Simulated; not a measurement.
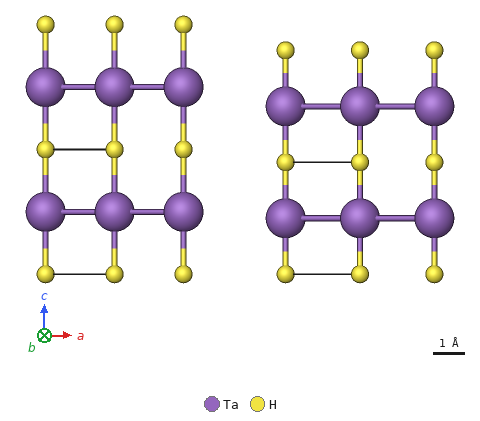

Two geometries of a crystal of TaH (a generated structure, set up in P6/mmm) (coarse preliminary run), drawn at one scale. One is the start of a relaxation, the other its converged end. A ball-and-stick model of the cell of the calculation, repeated 2 × 1 × 2 with one cell outlined, seen along the b axis.

Level of theory: DFT PBE, scalar-relativistic, plane waves, PAW. Set-up: plane-wave cutoff 420 eV; k-point mesh 9 × 9 × 4; occupations gaussian; smearing width 0.1 eV; no spin polarisation; cell and atoms relaxed; force threshold 0.04 eV/Å; at most 70 steps.

Which of the two is the end point?

The right one is the relaxed one. After 5 accepted moves (6 points after the start) the energy has fallen by 289 meV per atom. All forces vanish by symmetry, so only the cell relaxes. The pressure goes from 13.85 to 0.11 GPa. At 1 point the geometry stayed and the basis and grid were re-selected for the new cell (energy shift of 1.5 meV per atom at most each time). No atom moves by more than 0.005 Å relative to the cell. The volume changes by +4.4 %, with a = b 2.643 → 2.851 Å (+7.9 %), c 4.141 → 3.715 Å (−10.3 %). Among the contacts that change: H–Ta 2.071 → 1.858 Å, Ta–Ta 2.643 → 2.851 Å. The space group stays P6/mmm (No. 191).

Limits of the set-up: the k-point mesh may be coarse for a cell with partly filled bands.

The PBE cell relaxation behind this (2 atoms in its input) took 7.7 s on one thread of Intel Xeon Platinum 8375C (Ice Lake), with a peak memory of 0.36 GiB. The command was `dft run input.yaml --threads 1 --pin off --max-ram 2048MiB --backend cpu --events-out ev --progress --plain --runs-dir out`. The host was shared, and the program was a development build.
